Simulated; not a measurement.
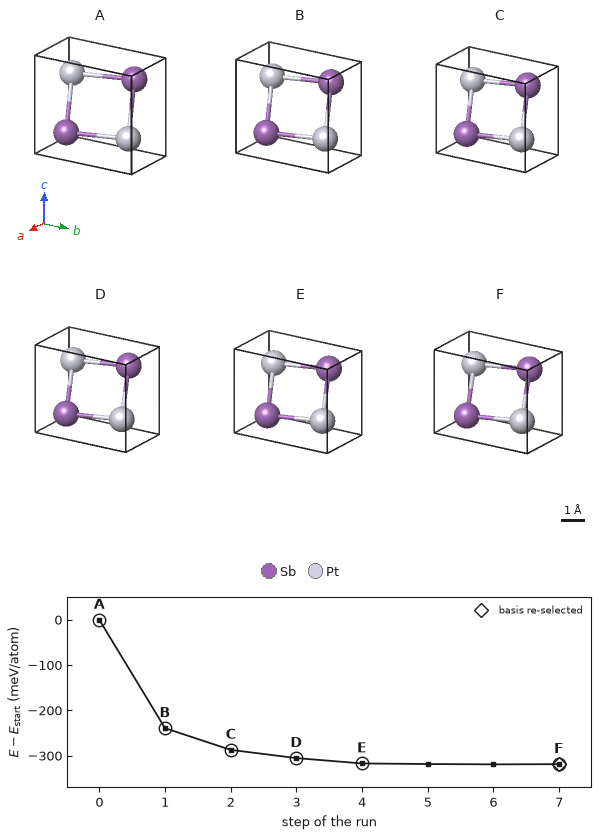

Frames of a relaxation of crystalline SbPt (a generated structure, set up in Cmcm), marked on the history of the run. A ball-and-stick model of the cell of the calculation, seen slightly off an axis.

The start is a swapped structure.

Theory: DFT, PAW plane waves, r2SCAN. Settings: plane-wave cutoff 500 eV; k-point mesh 7 × 7 × 5; occupations fermi dirac; smearing width 0.1 eV; no spin polarisation; cell and atoms relaxed; at most 80 steps.

**What happens along the run?**

Over 6 accepted moves (7 points after the start) the energy falls by 318 meV per atom. Largest force component: 0.14 eV/Å at the start, 0.0068 eV/Å at the end. Pressure: −16.40 GPa at the start and −0.02 GPa at the end. The SCF was repeated once at an unchanged geometry on a basis and grid sized afresh for the cell, which shifted the energy by 0.4 meV per atom at most. The largest moves relative to the cell, 0.15 Å, are those of Pt atoms. Largest moves by element: Pt 0.15 Å, Sb 0.11 Å. The volume changes by −16.5 %, with a 3.815 → 3.879 Å (+1.7 %), b 5.877 → 5.734 Å (−2.4 %), c 4.523 → 3.826 Å (−15.4 %), γ 71.1° → 70.2°. Some distances before and after: Pt–Sb 3.036 → 2.695 Å, Pt–Sb 3.008 → 2.768 Å, Pt–Sb 3.162 → 3.325 Å, Pt–Pt 3.004 → 2.925 Å. The space group stays Cmcm (No. 63). The run took 3.2 min on 2 threads of AMD EPYC 7R43 64-Core Processor (Zen 3) (shared host), peak memory 0.74 GiB. Energy changes below include the shifts from bases selected anew. From step 0 to 1: Sb and Pt atoms move most (0.02 Å), volume −12.2 %, energy −239 meV per atom. From step 1 to 2: Pt atoms move most (0.05 Å), volume −8.9 %, energy −47.9 meV per atom. From step 2 to 3: Pt atoms move most (0.02 Å), volume +3.0 %, energy −18.1 meV per atom. From step 3 to 4: Sb atoms move most (0.06 Å), volume +1.4 %, energy −11.8 meV per atom. From step 4 to 7: Pt atoms move most (0.02 Å), energy −1.6 meV per atom.

```json
{"step": "0", "E − E(0), meV/atom": "0.00", "largest force component, eV/Å": "0.1404", "pressure, GPa": "-16.40", "volume, Å³/atom": "23.977", "note": ""}
{"step": "1", "E − E(0), meV/atom": "-239.00", "largest force component, eV/Å": "0.4248", "pressure, GPa": "-7.32", "volume, Å³/atom": "21.048", "note": ""}
{"step": "2", "E − E(0), meV/atom": "-286.93", "largest force component, eV/Å": "0.2066", "pressure, GPa": "4.95", "volume, Å³/atom": "19.176", "note": ""}
{"step": "3", "E − E(0), meV/atom": "-305.06", "largest force component, eV/Å": "0.2453", "pressure, GPa": "0.66", "volume, Å³/atom": "19.756", "note": ""}
{"step": "4", "E − E(0), meV/atom": "-316.86", "largest force component, eV/Å": "0.1829", "pressure, GPa": "-0.22", "volume, Å³/atom": "20.025", "note": ""}
{"step": "5", "E − E(0), meV/atom": "-318.15", "largest force component, eV/Å": "0.0657", "pressure, GPa": "0.64", "volume, Å³/atom": "19.947", "note": ""}
{"step": "6", "E − E(0), meV/atom": "-318.86", "largest force component, eV/Å": "0.0066", "pressure, GPa": "-0.01", "volume, Å³/atom": "20.021", "note": ""}
{"step": "7", "E − E(0), meV/atom": "-318.44", "largest force component, eV/Å": "0.0068", "pressure, GPa": "-0.02", "volume, Å³/atom": "20.021", "note": "same geometry, new basis"}
```
